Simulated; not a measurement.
Si: geometry relaxation

- system: Si (2 atoms in the cell)
- method: DFT, PBE, PAW with the program's default frozen-core files, scalar-relativistic, no spin polarisation

Its volume is 0.68 times that of the source entry. It belongs to a series of runs on one base structure; here: shape and atoms relaxed at 0.68 of the volume. Figures and captions count atoms from 1; the log counts them from 0 in places.

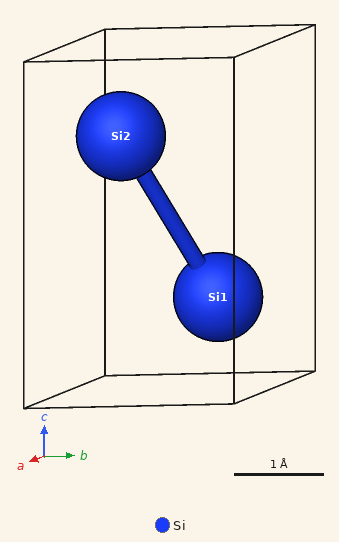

The starting structure (ball-and-stick view of the cell of the calculation, seen slightly off an axis; atoms are numbered from 1 in the order of the input).

Key numbers

```csv
quantity,value
outcome,converged
space group (tolerance 0.01 Å),P6₃/mmc (194)
electrons treated,8
free energy,−1268.9847 eV
Fermi energy,16.976 eV
pressure,82.26 GPa
final volume,19.52 Å³
largest force (length of the vector) at the end,under 0.001 eV/Å
final cell,"a = 2.383 Å, b = 2.383 Å, c = 3.967 Å, α = 90.00°, β = 90.00°, γ = 120.00°"
hardware,"1 thread of Arm Neoverse V2, 112 GiB of memory available, shared host"
wall time,5 s
peak memory,0.31 GiB
```

The cell is under a pressure of 82 GPa at this level, so it is not at its volume of zero pressure.

The input
```yaml
crystal:
  lattice:
    - [2.386565093, 0.0, 0.0]
    - [-1.1932825465, 2.0668259983, 0.0]
    - [0.0, 0.0, 3.9563417209]
  atoms:
    - { symbol: Si, position: [0.3333333333, 0.6666666667, 0.25] }
    - { symbol: Si, position: [0.6666666667, 0.3333333333, 0.75] }
kpoints:
  mp_grid: { grid: [17, 17, 9] }
scf:
  occupations: { method: fermi_dirac, width: 0.08 }
hamiltonian:
  xc: pbe
  pseudopotentials: { kind: paw }
output:
  forces: true
  stress: true
  write_density: true
  write_potential: true
  elf: true
  volumetric_format: npy
relax:
  f_tol: 0.005
  max_steps: 30
  cell: { stress_tol: 0.23, fix: [volume] }
```

Launch command:
```bash
dft run input.yaml --threads 1 --pin off --max-ram 2048MiB --backend cpu --events-out ev --progress --plain --runs-dir out
```

The program's output
```
Engine: dft, aarch64-unknown-linux-gnu
Pseudopotentials: kind: paw
Pseudopotential: Si, paw, valence charge 4, recommended cutoff 420 eV (normal), Si.paw
Functional definition: PBE
  parameter kappa = 0.804
  parameter beta = 0.06672455060314922
  exchange = pbe_x(kappa = kappa, mu = beta*pi^2/3)
  correlation = pbe_c(beta = beta)
Crystal: 2 atoms, lattice volume = 19.515 Å³
Basis set: ecut = 420 eV, 373 PW (Γ), exchange–correlation on 32×32×54 points (8 copies of the dense FFT grid, shifted against one another)
Bands: 8, of which v1, the nominal top of the filled ones, is band 4 counted from 1 (3 counted from 0)
Symmetry: 24 space group operations
Space group: P63/mmc (ITA 194), of the structure as read, at distance tolerance 2.7e-5 Å
k-points: 165 of 2601
Non-local potential: Si, projectors of the file, l = 0: 2, l = 1: 2, l = 2: 2
PAW form: soft (Blöchl's): semilocal exchange-correlation on the pseudo side does not see the compensation charge
PAW one-centre angular grid: Si, 110 points (default); XC on 64 Gauss nodes
Initial density: superposition of atomic densities (neutral atoms: chi_scale 0, normalization atom), corrected by the library's trained network
Initial wavefunctions: pseudopotential atomic-orbital guess
Functional: x = pbe(κ = 0.804, μ = 0.2195149727645171), c = pbe(β = 0.06672455060314922)
SCF iter   1: F=—  HF=-1268.985470 eV  |F-HF|=—  |Δ(HF+E_count)|=         —  Δρ=7.60e-3  dr2=6.18e-3  ethr=1.77e-3  ⟨swp⟩=5.3  Hψ=10661  notcnv=0
preconditioner: auto → none  [metal: Δε(μ)=0.023 eV  Ē_g=13.152 eV  σ=0.080 eV  W_gap=0.07  n_scr=2 (ndim 8)  ℏωp=23.8 eV  f_vac=0.000  D(μ)=0.65/eV (n_scr^D=2)  sad-step TF]
SCF iter   2: F=—  HF=-1268.984942 eV  |F-HF|=—  |Δ(HF+E_count)|=   5.29e-4  Δρ=4.61e-3  dr2=2.32e-3  ethr=7.73e-5  ⟨swp⟩=1.1  Hψ=2652  notcnv=0  defer=2
SCF iter   3: F=—  HF=-1268.984619 eV  |F-HF|=—  |Δ(HF+E_count)|=   3.22e-4  Δρ=9.88e-5  dr2=6.79e-7  ethr=2.90e-5  ⟨swp⟩=1.6  Hψ=1612  notcnv=0  defer=2
SCF iter   4: F=—  HF=-1268.984599 eV  |F-HF|=—  |Δ(HF+E_count)|=   1.98e-5  Δρ=1.74e-5  dr2=3.64e-8  ethr=8.48e-9  ⟨swp⟩=2.0  Hψ=1962  notcnv=0  defer=2
iter 5 did not close the SCF: its close was put off for the readings that it lacked (scf_convergence_deferred on its scf_iter line)
SCF iter   5: F=-1268.984599 eV  HF=-1268.984599 eV  |F-HF|=1.41e-10  |Δ(HF+E_count)|=   2.57e-8  Δρ=2.44e-6  dr2=3.59e-10  ethr=4.55e-10  ⟨swp⟩=2.0  Hψ=1949  notcnv=0  defer=2
SCF iter   6: F=-1268.984599 eV  HF=-1268.984599 eV  |F-HF|=1.14e-12  |Δ(HF+E_count)|=  1.48e-10  Δρ=2.74e-7  dr2=4.13e-12  ethr=4.48e-12  ⟨swp⟩=4.1  Hψ=5259  notcnv=0
SCF 1 converged in 6 iterations: F = -1268.984599 eV  dr2 = 4.13e-12
  greatest PAW one-centre occupation: 0.667 electrons in one spin orbital (limit 2), on the Si atom at site 1 (counted from 0), in its partial waves of l = 0
relax step   1: F+E_penalty+E_count = -1268.98459945 eV  Δ(F+E_penalty+E_count) = +0.000e0 eV  max|allowed force component| = 1.758e-16 eV/Å  Δτ_max = 0.0000 Å  P = +82.286 GPa  Ω = 19.515 Å³  fix = [volume]  reactions: volume +82.286 GPa  (6 SCF iters, accepted)
Initial density: handed on by an earlier stage of this run
Initial wavefunctions: those handed on with the density
iter 1 solved again at ethr=3.51e-8 eV; its pass at ethr=3.10e-3 eV (dr2=2.81e-6 eV) is discarded
SCF iter   1: F=—  HF=-1268.984671 eV  |F-HF|=—  |Δ(HF+E_count)|=         —  Δρ=1.28e-4  dr2=2.82e-6  ethr=3.51e-8  ⟨swp⟩=1.3  Hψ=10623  notcnv=0
preconditioner: auto → none  [metal: Δε(μ)=0.008 eV  Ē_g=13.153 eV  σ=0.080 eV  W_gap=0.02  n_scr=2 (ndim 8)  ℏωp=23.8 eV  f_vac=0.000  D(μ)=0.65/eV (n_scr^D=2)]
SCF iter   2: F=—  HF=-1268.984655 eV  |F-HF|=—  |Δ(HF+E_count)|=   1.59e-5  Δρ=4.83e-5  dr2=3.94e-7  ethr=3.51e-8  ⟨swp⟩=1.0  Hψ=1320  notcnv=0
SCF iter   3: F=-1268.984655 eV  HF=-1268.984655 eV  |F-HF|=6.96e-11  |Δ(HF+E_count)|=   1.49e-7  Δρ=2.50e-6  dr2=5.77e-10  ethr=2.50e-9  ⟨swp⟩=7.0  Hψ=5913  notcnv=0
SCF 2 converged in 3 iterations: F = -1268.984655 eV  dr2 = 5.77e-10
relax step   2: F+E_penalty+E_count = -1268.98465493 eV  Δ(F+E_penalty+E_count) = -5.548e-5 eV  max|allowed force component| = 4.071e-16 eV/Å  Δτ_max = 0.0000 Å  P = +82.280 GPa  Ω = 19.515 Å³  energy of the carried Pulay correction = +3.524e-7 eV  fix = [volume]  reactions: volume +82.280 GPa  (3 SCF iters, dr2 threshold 2.00e-7 eV, accepted)
iter 1 solved again at ethr=4.20e-7 eV; its pass at ethr=3.10e-3 eV (dr2=3.36e-5 eV) is discarded
SCF iter   1: F=—  HF=-1268.984774 eV  |F-HF|=—  |Δ(HF+E_count)|=         —  Δρ=4.42e-4  dr2=3.38e-5  ethr=4.20e-7  ⟨swp⟩=1.3  Hψ=10637  notcnv=0
preconditioner: auto → none  [metal: Δε(μ)=0.044 eV  Ē_g=13.155 eV  σ=0.080 eV  W_gap=0.14  n_scr=2 (ndim 8)  ℏωp=23.8 eV  f_vac=0.000  D(μ)=0.66/eV (n_scr^D=2)]
SCF iter   2: F=—  HF=-1268.984747 eV  |F-HF|=—  |Δ(HF+E_count)|=   2.66e-5  Δρ=1.66e-4  dr2=4.65e-6  ethr=4.20e-7  ⟨swp⟩=1.0  Hψ=1320  notcnv=0
SCF iter   3: F=-1268.984745 eV  HF=-1268.984745 eV  |F-HF|=2.34e-10  |Δ(HF+E_count)|=   1.76e-6  Δρ=8.61e-6  dr2=6.25e-9  ethr=2.50e-9  ⟨swp⟩=5.9  Hψ=6806  notcnv=0
SCF 3 converged in 3 iterations: F = -1268.984745 eV  dr2 = 6.25e-9
relax step   3: F+E_penalty+E_count = -1268.98474538 eV  Δ(F+E_penalty+E_count) = -9.045e-5 eV  max|allowed force component| = 1.943e-16 eV/Å  Δτ_max = 0.0000 Å  P = +82.260 GPa  Ω = 19.515 Å³  energy of the carried Pulay correction = +1.574e-6 eV  fix = [volume]  reactions: volume +82.260 GPa  (3 SCF iters, dr2 threshold 2.00e-7 eV, accepted)
Initial wavefunctions: pseudopotential atomic-orbital guess (no wavefunctions were taken with the density)
iter 1 solved again at ethr=1.66e-9 eV; its pass at ethr=3.10e-3 eV (dr2=1.33e-7 eV) is discarded
SCF iter   1: F=—  HF=-1268.984757 eV  |F-HF|=—  |Δ(HF+E_count)|=         —  Δρ=9.43e-6  dr2=7.67e-9  ethr=1.66e-9  ⟨swp⟩=3.3  Hψ=14981  notcnv=0
SCF iter   2: F=—  HF=-1268.984742 eV  |F-HF|=—  |Δ(HF+E_count)|=   1.51e-5  Δρ=4.50e-6  dr2=1.37e-9  ethr=9.59e-11  ⟨swp⟩=2.0  Hψ=2005  notcnv=0
SCF iter   3: F=-1268.984742 eV  HF=-1268.984742 eV  |F-HF|=1.30e-11  |Δ(HF+E_count)|=  3.10e-10  Δρ=9.73e-7  dr2=6.58e-11  ethr=5.29e-12  ⟨swp⟩=6.2  Hψ=6579  notcnv=0
SCF 4 converged in 3 iterations: F = -1268.984742 eV  dr2 = 6.58e-11
relax step   4: F+E_penalty+E_count = -1268.98474229 eV  Δ(F+E_penalty+E_count) = +3.095e-6 eV  max|allowed force component| = 1.203e-16 eV/Å  Δτ_max = 0.0000 Å  P = +82.260 GPa  Ω = 19.515 Å³  fix = [volume]  reactions: volume +82.260 GPa  stress off target by 4.48e-2 GPa on what of the cell is left free  SCF on the basis re-selected at this cell (its energy is not comparable with the rows above)  (3 SCF iters)
```

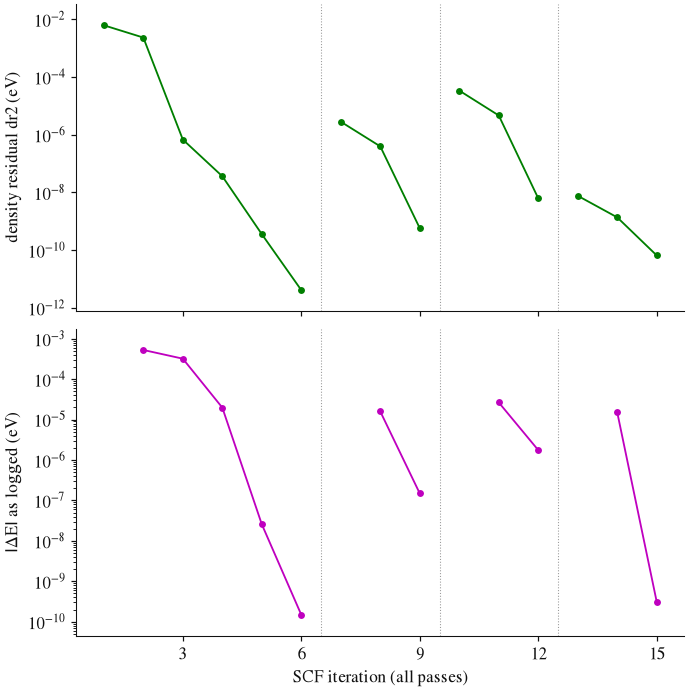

Convergence of the self-consistent field: density residual dr2 and size of the energy change against the SCF iteration. The dotted lines part the SCF passes of the relaxation: geometry steps, rejected trials and re-solves on a re-selected basis. The passes take 6, 3, 3 and 3 iterations.

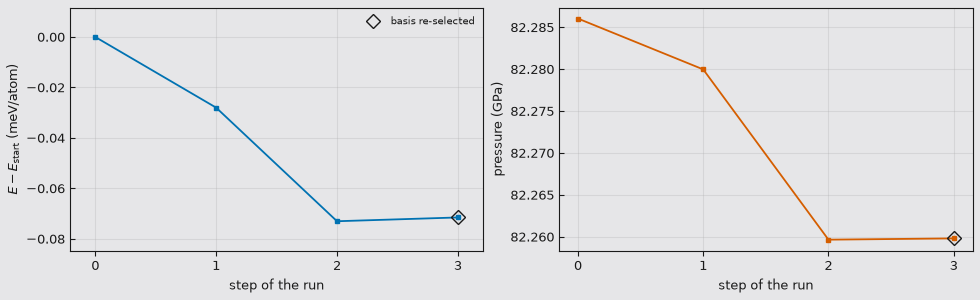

Progress of the relaxation, step by step (the first geometry is step 0 here and step 1 in the log). No atom moves by more than 0.005 Å relative to the cell. The space group stays P6_3/mmc (No. 194). The energy falls by 0.1 meV per atom in 2 geometry steps. All forces vanish by symmetry, so only the cell relaxes. The pressure goes from 82.29 to 82.26 GPa. A last SCF at the same geometry on a re-selected plane-wave basis shifts the energy by +0.0 meV per atom. (Atoms are counted from 1 in the order of the input.)

```
basis re-selected at this cell: Δ(F+E_penalty+E_count) = +3.095e-6 eV, ΔP = +0.000 GPa vs the last step (what re-selecting the basis moved, of the pressure what is left beyond the Pulay correction that the steps carried, after the strain that the cell walked since its last selection, with what the two solves' SCF thresholds leave and, on support functions, any second-order correction that the steps lacked; it is no measure of the basis error at this ecutwfc). This SCF's stress stands 4.48e-2 GPa from its target on what of the cell is left free (relax.cell.stress_tol is 2.30e-1 GPa) and its largest allowed force component is 1.20e-16 eV/Å (relax.f_tol is 5.00e-3 eV/Å): within both
SCF converged after 3 iterations
Free energy (F): -1268.984742 eV
Harris-Foulkes:  -1268.984742 eV  (|F-HF|=1.30e-11)
Internal energy: -1268.971337 eV  (E = F + TS)
E sigma→0 (E₀):  -1268.978040 eV
Entropy (-TS):   -0.013405 eV (-6.703 meV/atom)
Fermi energy:    16.975659 eV
--- Per-component energies (eV) ---
  E_band       = 77.389173
  E_kinetic    = 103.403118
  E_local      = 30.993197  (includes V_loc(G=0)·N_el)
  E_nonlocal   = 53.341284
  E_hartree    = 0.439398
  E_xc         = -119.906023
  E_vxc        = -106.083781  (∫ρ·V_xc dr)
  E_paw        = -1025.859021  (= ΣΔE_a)
  E_vpaw       = -5.143450  (= ΣTr[D̂ρ^β])
  E_aug_tail   = 0.000013  (compensation charges beyond the density's cutoff)
  E_ewald      = -311.383303
  E_smearing   = -0.013405  (= −TS)
  E_closure    = 0.000000  (closes the sum)
  Σ components = -1268.984742   (vs F -1268.984742, Δ=0.00e0)
--- Forces (eV/Å), atoms counted from 1 ---
  atom   1  Si     0.00000000    -0.00000000     0.00000000
  atom   2  Si     0.00000000     0.00000000     0.00000000
  max |Σ_I F_I| component: 1.11e-16 eV/Å
--- Stress (GPa, compression-positive) ---
       82.237387      -0.000000       0.000000
       -0.000000      82.237387       0.000000
        0.000000       0.000000      82.304650
  P = ⅓ Tr σ = 82.2598 GPa (822.598 kbar)
--- Band table (eV; the first three rows and the last of 165) ---
  k-point 0: bands = ["-1.5297", "7.1487", "7.7616", "28.9452", "28.9452", "29.0357", "29.0357", "29.6622"]
  k-point 1: bands = ["-1.4159", "5.5839", "9.5226", "28.0827", "29.0201", "29.0201", "29.1214", "29.1214"]
  k-point 2: bands = ["-1.0749", "3.9503", "11.7443", "25.3003", "29.2396", "29.2396", "29.3694", "29.3694"]
  k-point 164: bands = ["10.0483", "10.1262", "11.3248", "11.8106", "13.4046", "13.9405", "26.7499", "26.8463"]
--- Relaxed structure (3 steps of the walk, 3 accepted, 1 SCFs on fresh bases) ---
  F+E_penalty+E_count = -1268.98474229 eV   max|allowed force component| = 1.203e-16 eV/Å   (the final SCF, on the basis selected at the relaxed cell)
  cell:  # Å, volume = 19.5151 Å³
    - [2.3834982736793258, 0.0, 0.0]
    - [-1.1917491368396629, 2.0641700548826507, 0.0]
    - [0.0, 0.0, 3.966529427979361]
  atoms:
    - { symbol: Si, position: [0.3333333333333332, 0.6666666666666664, 0.24999999999999994] }
    - { symbol: Si, position: [0.6666666666666666, 0.3333333333333332, 0.7499999999999998] }
```

File rho_z.tsv
```
# z_ang	rho[e/angstrom^3]
# format = dft-planar-average/11
# lattice	2.383498274	0.000000000	0.000000000
# lattice	-1.191749137	2.064170055	0.000000000
# lattice	0.000000000	0.000000000	3.966529428
# sites	2
# site	14	0.000000000	1.376113370	0.991632357
# site	14	1.191749137	0.688056685	2.974897071
0.000000	3.972630e-1
0.146908	4.012645e-1
0.293817	4.096067e-1
0.440725	4.153411e-1
0.587634	4.155899e-1
0.734542	4.130236e-1
0.881451	4.110051e-1
1.028359	4.105978e-1
1.175268	4.118288e-1
1.322176	4.144025e-1
1.469085	4.160694e-1
1.615993	4.131383e-1
1.762902	4.053443e-1
1.909810	3.983300e-1
2.056719	3.983300e-1
2.203627	4.053443e-1
2.350536	4.131383e-1
2.497444	4.160694e-1
2.644353	4.144025e-1
2.791261	4.118288e-1
2.938170	4.105978e-1
3.085078	4.110051e-1
3.231987	4.130236e-1
3.378895	4.155899e-1
3.525804	4.153411e-1
3.672712	4.096067e-1
3.819621	4.012645e-1
```

Trajectory as extended XYZ (Å, eV, eV/Å), 4 frames, from step=1 to step=4
```
2
Lattice="2.3866 0.0000 0.0000 -1.1933 2.0668 0.0000 0.0000 0.0000 3.9563" Properties=species:S:1:pos:R:3:forces:R:3 step=1 energy=-1268.98460 pressure_GPa=82.29
Si    0.0000    1.3779    0.9891    0.0000   0.0000   0.0000
Si    1.1933    0.6889    2.9673    0.0000   0.0000   0.0000
2
Lattice="2.3859 0.0000 0.0000 -1.1929 2.0662 0.0000 0.0000 0.0000 3.9586" Properties=species:S:1:pos:R:3:forces:R:3 step=2 energy=-1268.98465 pressure_GPa=82.28
Si    0.0000    1.3775    0.9897    0.0000   0.0000   0.0000
Si    1.1929    0.6887    2.9690    0.0000   0.0000   0.0000
2
Lattice="2.3835 0.0000 0.0000 -1.1917 2.0642 0.0000 0.0000 0.0000 3.9665" Properties=species:S:1:pos:R:3:forces:R:3 step=3 energy=-1268.98474 pressure_GPa=82.26
Si    0.0000    1.3761    0.9916    0.0000   0.0000   0.0000
Si    1.1917    0.6881    2.9749    0.0000   0.0000   0.0000
2
Lattice="2.3835 0.0000 0.0000 -1.1917 2.0642 0.0000 0.0000 0.0000 3.9665" Properties=species:S:1:pos:R:3:forces:R:3 step=4 energy=-1268.98474 pressure_GPa=82.26
Si    0.0000    1.3761    0.9916    0.0000   0.0000   0.0000
Si    1.1917    0.6881    2.9749    0.0000   0.0000   0.0000
```

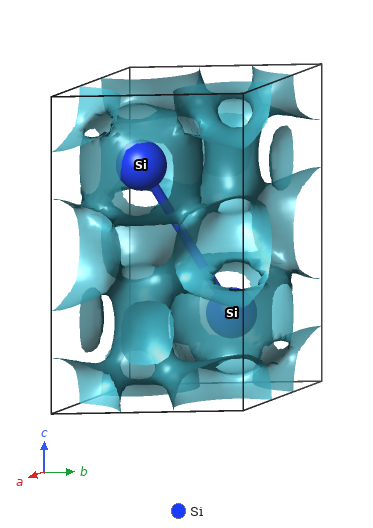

Isosurface of the electron localisation function at 0.55 (cyan), seen slightly off an axis. Only the valence region is drawn (cores and ρ < 0.01 e/Å³ removed). Sticks mark near contacts. The outline is the cell set on symmetry axes. Values along some short contacts: Si–Si (2.38 Å): the ELF peaks at about 0.65 between the atoms. The plotted fields are those of the smooth pseudo-waves, so they aren't physical inside the PAW spheres.

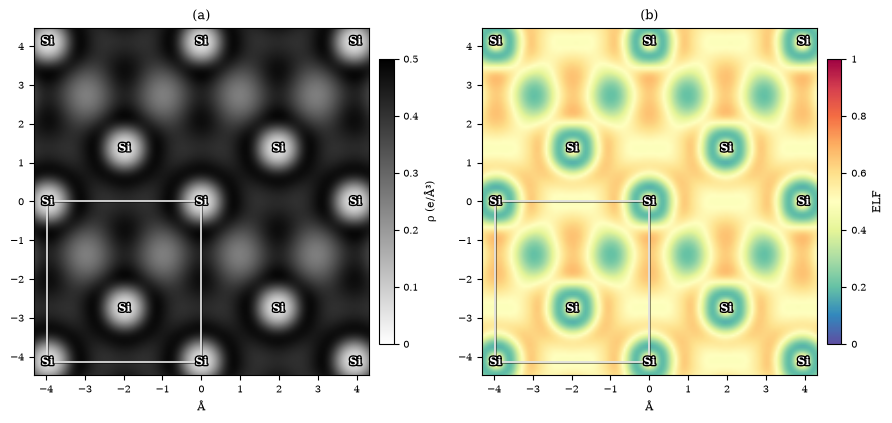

(a) valence pseudo-density; (b) ELF on the (110) plane of the conventional cell. Away from the nuclei the density in this plane falls to 0.25 e/Å³ at its lowest.
